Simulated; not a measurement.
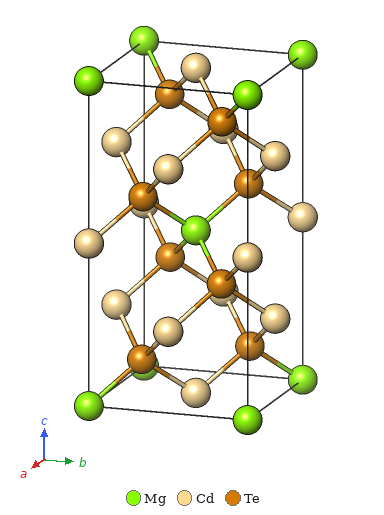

Ball-and-stick model, viewed slightly off an axis. The parallelepiped is the conventional unit cell. Cell: a = 6.59 Å, b = 6.59 Å, c = 13.18 Å, α = 90.00°, β = 90.00°, γ = 90.00°.

The structure was taken from a structure type filled with these elements by a generator (whether the compound takes this form wasn't checked). Earlier steps of the study may have refined or changed the cell and positions. A calculation with the program used it as input.

**Give a description of the structure.**

The formula is MgCd$_{3}$Te$_{4}$. The atoms follow space group I-42m (No. 121); the Bravais lattice is body-centred tetragonal. Content of the cell: 2 Mg, 6 Cd, 8 Te (Z = 2). About every Mg there are four Te in a tetrahedral arrangement at about 2.8 Å. Each Cd has four Te in a tetrahedral arrangement at about 2.9 Å. The coordination shell of Te holds three Cd and one Mg in a tetrahedral arrangement (about 2.9 Å to Cd, 2.8 Å to Mg). The bonds build a three-dimensional framework.

The calculation used DFT PBE, scalar-relativistic, plane waves, PAW, with plane-wave cutoff 420 eV, k-points about 0.22 Å⁻¹ apart, Gaussian smearing of 0.02 eV, no spin polarisation.

**Metal or not?**

A semiconductor at this level, with a gap of 1.02 eV, direct.

**State the Bader charges by element.**

Mg +1.53 e; Cd +0.53 e; Te -0.78 e.

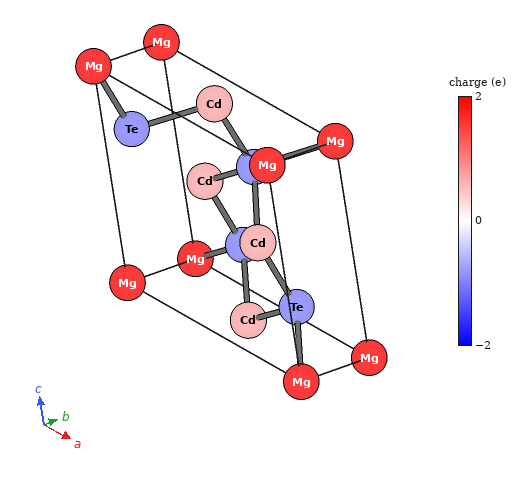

The atoms coloured by those charges. The run's cell of 8 atoms is drawn in a reduced setting, so axes and origin can differ from the first picture.

**Is the structure in equilibrium?**

Yes. All forces vanish to within 0.01 eV/Å. The pressure is 0.0 GPa, close to zero.

Timing: the PBE single point behind this (8 atoms in its input) took 4.2 min on one thread of AMD EPYC 9R45 (Zen 5), with a peak memory of 1.8 GiB. The command was `dft run input.yaml --threads 1 --pin off --max-ram 2560MiB --backend cpu --events-out ev --progress --plain --runs-dir out`. The host was shared, so the time is rough. The program was a development build.
